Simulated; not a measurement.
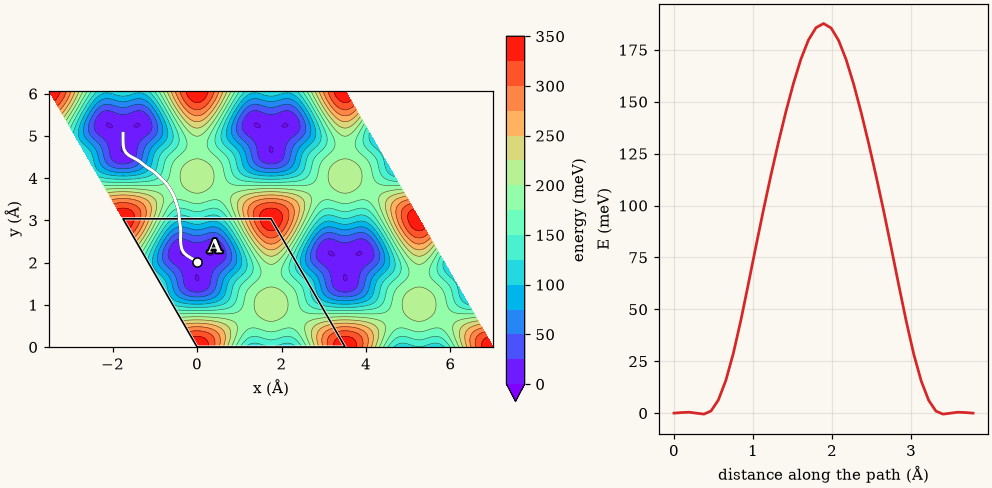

Cl on a two-dimensional sheet of Te₂Mo of the 1H type (3 atoms of substrate and one adsorbate in a 1 × 1 cell). Cl is moved over the surface cell; relaxed at each place: the height of the adsorbate's atoms; substrate rigid; the origin of the map has the adsorbate above Te2. Places are given modulo a cell vector. The map is drawn in real space over the plane of the surface. Grid: 6 × 6 points; 10 points were computed and 26 follow by symmetry. All energies are given in meV relative to the lowest grid point. With one adsorbate in each 1 × 1 cell, its nearest image is 3.5 Å away, so neighbouring adsorbates interact. Level of theory: DFT PBE+D3(BJ), scalar-relativistic, plane waves, PAW. Settings: cutoff 420 eV, k-mesh 9×9×1, gaussian smearing 0.05 eV, spin-polarised.

In the figure: filled contours, a line along the lowest path, the outline of one cell of the 2 × 2 shown, the energy along the path at the right, the start A. Between grid points the surface is interpolated.

Describe the path and its barrier.

The easiest path leads from the well at a threefold hollow, (2/6, 4/6) of the cell vectors to its copy one period on. Its highest point lies about 188 meV above the bottom of the first well on the interpolated surface, at about (0.43, 0.22) of the cell vectors. This is the barrier on the constrained surface; relaxing the other coordinates would change it.

PAW datasets: the set soft_1.

The run behind this (4 atoms in its input) took 7.5 min of wall time on 2 threads of Intel Xeon 6975P-C (Granite Rapids). The command was `dft run input.yaml --threads 2 --pin off --max-ram 6144MiB --backend cpu --events-out ev --progress --plain --runs-dir out`. The host was shared, so the time is rough. The program was a development build.
